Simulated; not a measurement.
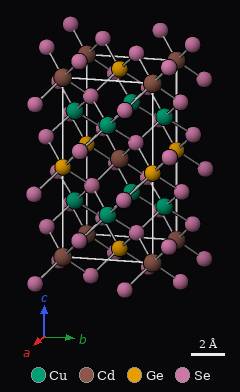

A crystal of CdCu₂GeSe₄ (built on the stannite type), before the relaxation. Style: ball-and-stick. Shown: the conventional cell (2 times the calculation's cell), slightly off an axis. Lengths and directions refer to the drawn axes.

Theory: DFT, PBEsol, plane waves, PAW.

Input
```yaml
crystal:
  lattice:
    - [-2.839697299, 2.839697299, 5.679394598]
    - [2.839697299, -2.839697299, 5.679394598]
    - [2.839697299, 2.839697299, -5.679394598]
  atoms:
    - { symbol: Cu, position: [0.75, 0.25, 0.5] }
    - { symbol: Cu, position: [0.25, 0.75, 0.5] }
    - { symbol: Cd, position: [0.0, 0.0, 0.0] }
    - { symbol: Ge, position: [0.5, 0.5, 0.0] }
    - { symbol: Se, position: [0.883, 0.883, 0.51] }
    - { symbol: Se, position: [0.117, 0.627, 0.0] }
    - { symbol: Se, position: [0.627, 0.117, 0.0] }
    - { symbol: Se, position: [0.373, 0.373, 0.49] }
kpoints:
  mp_grid: { grid: [6, 6, 6] }
hamiltonian:
  xc: pbesol
scf:
  occupations: { method: fermi_dirac, width: 0.03 }
relax:
  f_tol: 0.01
  cell: {}
  max_steps: 120
```

Launched with:
```bash
dft run input.yaml --threads 4 --pin off --max-ram 4608MiB --backend cpu --events-out ev --progress --plain --runs-dir out
```

**What does the optimiser find from here?**

The energy falls by 0.815 eV per cell of the calculation in 4 accepted moves (5 points after the start). The largest force component goes from 1.3 to 0.0018 eV/Å. The pressure goes from 0.74 to 0.02 GPa. The SCF was repeated once at an unchanged geometry on a basis and grid sized afresh for the cell, which shifted the energy by 0.5 meV per cell of the calculation at most. The largest moves relative to the cell, 0.21 Å, are those of Se5, Se6, Se7 and Se8. Se6 goes along [−2 2 −1]. Cu and Cd and Ge stay in place. Cell: a = b 5.679 → 5.730 Å (+0.9 %), c 11.359 → 11.023 Å (−3.0 %). Volume −1.2 %. Near-neighbour distances that change, for instance: Cd3–Se5 2.447 → 2.640 Å, Ge4–Se5 2.512 → 2.417 Å, Cu1–Se5 2.440 → 2.382 Å. Among the angles between lasting bonds that change: Se5–Ge4–Se8 109.3° → 102.6°, Se5–Cu2–Se8 110.8° → 117.0°, Cu1–Se5–Cd3 110.5° → 104.5°. The space group stays I-42m (No. 121).

The structure at the end:

```
CELL_PARAMETERS angstrom
-2.86497 2.86497 5.51154
2.86497 -2.86497 5.51154
2.86497 2.86497 -5.51154
ATOMIC_POSITIONS crystal
Cu 0.75000 0.25000 0.50000
Cu 0.25000 0.75000 0.50000
Cd 0.00000 0.00000 0.00000
Ge 0.50000 0.50000 0.00000
Se 0.86984 0.86984 0.46563
Se 0.13016 0.59579 0.00000
Se 0.59579 0.13016 0.00000
Se 0.40421 0.40421 0.53437
```

The end point in the same view:

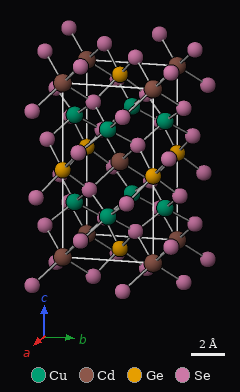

Time and hardware: the PBEsol relaxation behind this (8 atoms in its input) needed 2.2 min on 4 threads of Intel Xeon at 2.5 GHz (Skylake/Cascade Lake), with a peak memory of 0.89 GiB. The host was shared, and the program was a development build.
